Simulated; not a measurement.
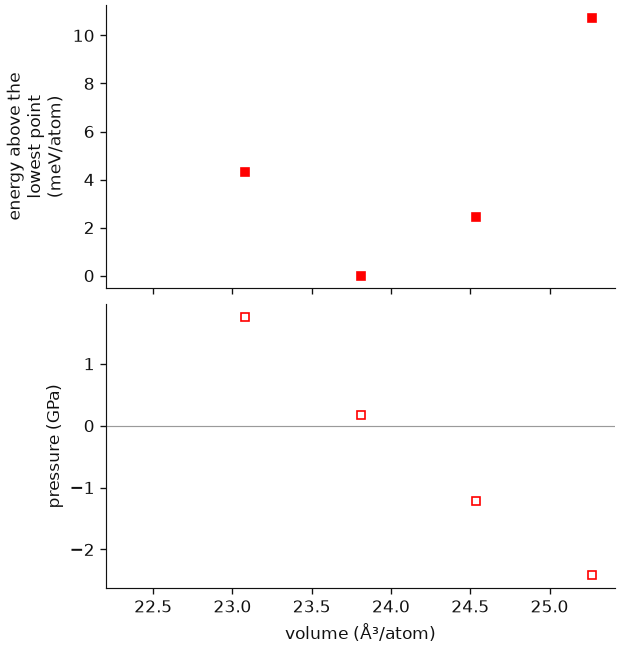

The figure shows the energy above the lowest point and pressure against volume for S, space group Fd-3m (No. 227) (one of a set of cubic test structures, which need not be the stable phase).

How it was computed, with a development build: equation of state of a cubic crystal from periodic Kohn-Sham density functional theory without spin, third-order Birch-Murnaghan fit to the free energies; pressure of the converged LAPW basis. Level: r2SCAN.

- structure type: diamond
- atoms in cell: 2
- space group number: 227
- lattice centring: face-centred primitive
- k mesh: 10×10×10
- occupation method: Fermi–Dirac
- occupation width: 0.1 eV
- datasets: all-electron LAPW
- density tolerance: 1e−09 eV
- bands: 18
- dirac inner shells: no
- nucleus: point
- search for lower states: default

The point at volume 22.35 Å³/atom is left out of the plot. What does the calculation give there?

```tsv
volume (Å³/atom)	energy above the lowest point (meV/atom)	pressure (GPa)
22.35	16.3	3.548
```

Note: cubic model structure, not the ambient form; modest k-mesh, values are not fully converged in k.
